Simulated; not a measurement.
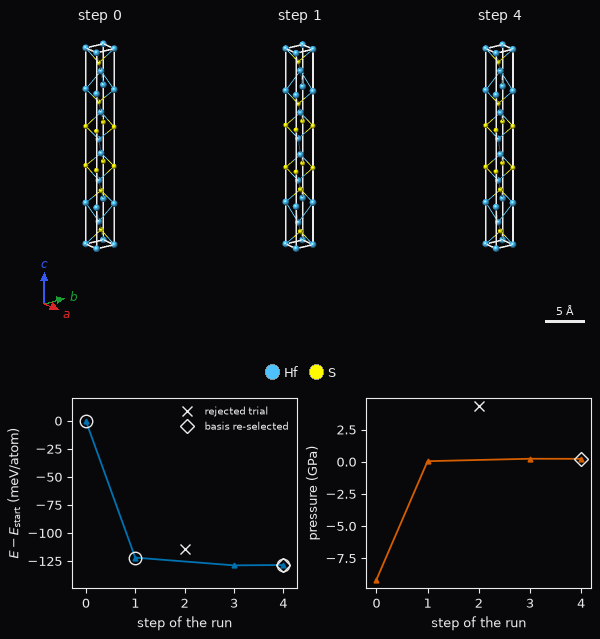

Frames of a relaxation of solid Hf$_{3}$S$_{2}$ (built on the tetradymite_166 type) (coarse preliminary run), marked on the history of the run. A ball-and-stick model of the conventional cell (3 times the calculation's cell), seen slightly off an axis. Lengths and directions refer to the drawn axes.

Case: anti-tetradymite type (R-3m, No. 166).

Level of theory: DFT PBE, scalar-relativistic, plane waves, PAW. Settings: plane-wave cutoff 420 eV; k-point mesh 6 × 6 × 6; occupations gaussian; smearing width 0.1 eV; no spin polarisation; cell and atoms relaxed; force threshold 0.04 eV/Å; at most 70 steps.

Q: What happens along the run?

A: The largest moves relative to the cell, 0.15 Å, are those of S atoms. Largest moves by element: S 0.15 Å, Hf 0.09 Å. The drawn cell changes as follows: a = b 3.707 → 3.545 Å (−4.4 %), c 25.773 → 25.682 Å (−0.4 %); the volume changes by −8.8 %. Some distances before and after: Hf–S 2.744 → 2.572 Å, Hf–Hf 3.075 → 3.142 Å, Hf–S 2.598 → 2.556 Å. Bond angles that change, for instance: Hf–Hf–Hf 74.1° → 68.7°, Hf–Hf–S 96.9° → 101.2°, Hf–S–Hf 175.8° → 179.5°. The space group stays R-3m (No. 166). The energy falls by 128 meV per atom in 2 accepted moves (4 points after the start). Largest force component: 1.3 eV/Å at the start, 0.019 eV/Å at the end. Pressure: −9.17 GPa at the start and 0.23 GPa at the end. The line search rejected the trial step at point 2 of the run, counted from 0. The SCF was repeated once at an unchanged geometry on a basis and grid sized afresh for the cell, which shifted the energy by 0.3 meV per atom at most. Cost: 30 s on 1 thread of Intel(R) Xeon(R) 6975P-C (Granite Rapids), with other jobs on the host, peak memory 0.5 GiB. Energy changes below include the shifts from bases selected anew. From step 0 to 1: S atoms move most (0.19 Å), volume −8.5 %, energy −122 meV per atom. From step 1 to 4: Hf atoms move most (0.05 Å), volume −0.3 %, energy −6.6 meV per atom.

| step | E − E(0), meV/atom | largest force component, eV/Å | pressure, GPa | volume, Å³/atom | note |
| --- | --- | --- | --- | --- | --- |
| 0 | 0.00 | 1.2781 | -9.17 | 20.443 |  |
| 1 | -121.88 | 0.3944 | 0.05 | 18.700 |  |
| 2 | -114.46 | 0.7533 | 4.31 | 18.146 | rejected |
| 3 | -128.76 | 0.0189 | 0.24 | 18.636 |  |
| 4 | -128.45 | 0.0190 | 0.23 | 18.636 | same geometry, new basis |
